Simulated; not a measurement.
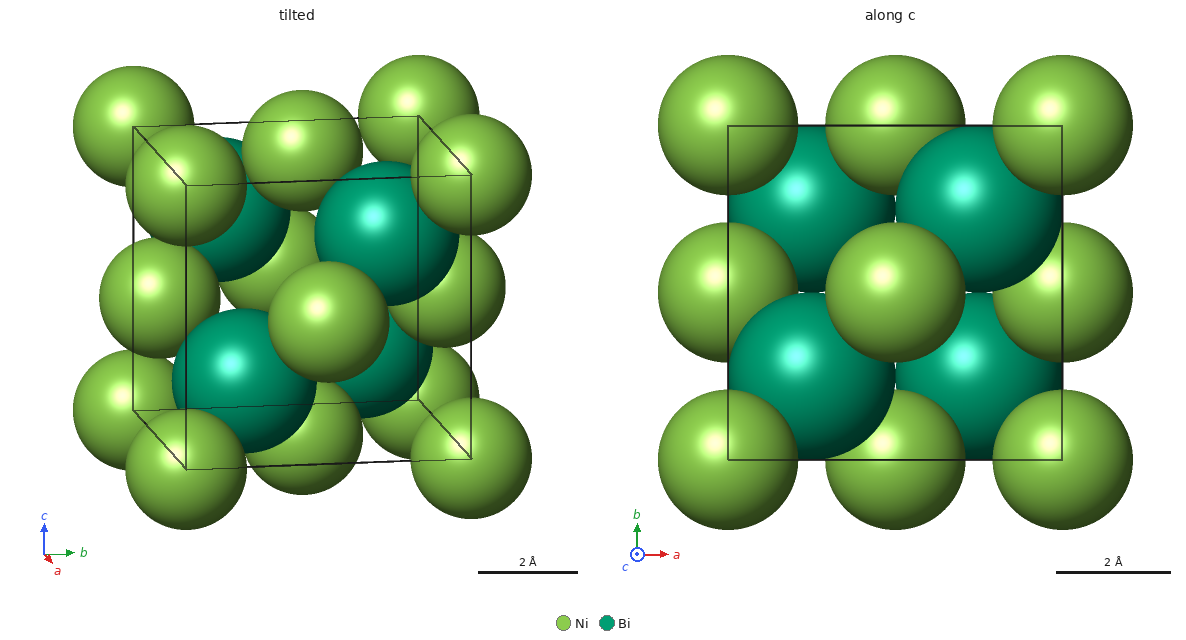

This space-filling model is shown slightly off an axis and along the c axis. The conventional unit cell is drawn as a box.

NiBi, zinc blende (sphalerite type), space group F-43m (No. 216), a = 5.913 Å, b = 5.913 Å, c = 5.913 Å, α = 90.00°, β = 90.00°, γ = 90.00°. Provenance: a structure type filled with these elements by a generator (whether the compound takes this form wasn't checked). Earlier steps of the study, as a rule a relaxation of our own, may have changed the cell and positions, so they can lie some per cent off the listed ones. A calculation with the program used it as input.

This one geometry was computed with an electronic-structure code (DFT, plane waves, PAW) at five levels of theory: PBEsol, r2SCAN, PBE, PBE with spin-orbit coupling and LDA.

> Which level gives the highest pressure at this volume, and what does that say about its equilibrium volume?

Highest: PBE (0.0 GPa) and PBE with spin-orbit coupling (0.3 GPa), which points to the largest equilibrium volume. Lowest, with the smallest volume: LDA (-5.6 GPa). Levels within 0.5 GPa of each other can't be told apart.

> How does the band gap change with the level of theory?

All levels give a metal.

> Collect the results in a table.

| level | cutoff (eV) | k-mesh of the run's cell | gap (eV) | pressure (GPa) | absolute moment (μB/atom) |
| --- | --- | --- | --- | --- | --- |
| PBEsol | 420 | 12×12×12 | metal | -3.4 | 0.00 |
| r2SCAN | 500 | 12×12×12 | metal | -2.2 | 0.00 |
| PBE | 420 | 12×12×12 | metal | 0.0 | 0.00 |
| PBE with spin-orbit coupling | 420 | 12×12×12 | metal | 0.3 | 0.00 |
| LDA | 420 | 12×12×12 | metal | -5.6 | 0.00 |

Gaps are taken on the k-mesh, the band path or extra points of each run.

Wall times with 2 atoms in the input: PBEsol single point, 9.5 s; LDA single point, 9.8 s; PBE single point, 13 s; r2SCAN single point, 47 s; PBE single point with spin-orbit coupling, 3.3 min. They ran on 2 threads of Arm Neoverse V2. Launch command: `dft run input.yaml --threads 2 --pin off --max-ram 2662MiB --backend cpu --events-out ev --progress --plain --runs-dir out`. The times give a sense of scale, and aren't a controlled comparison. The hosts were shared, so the times are rough. The program was a development build.
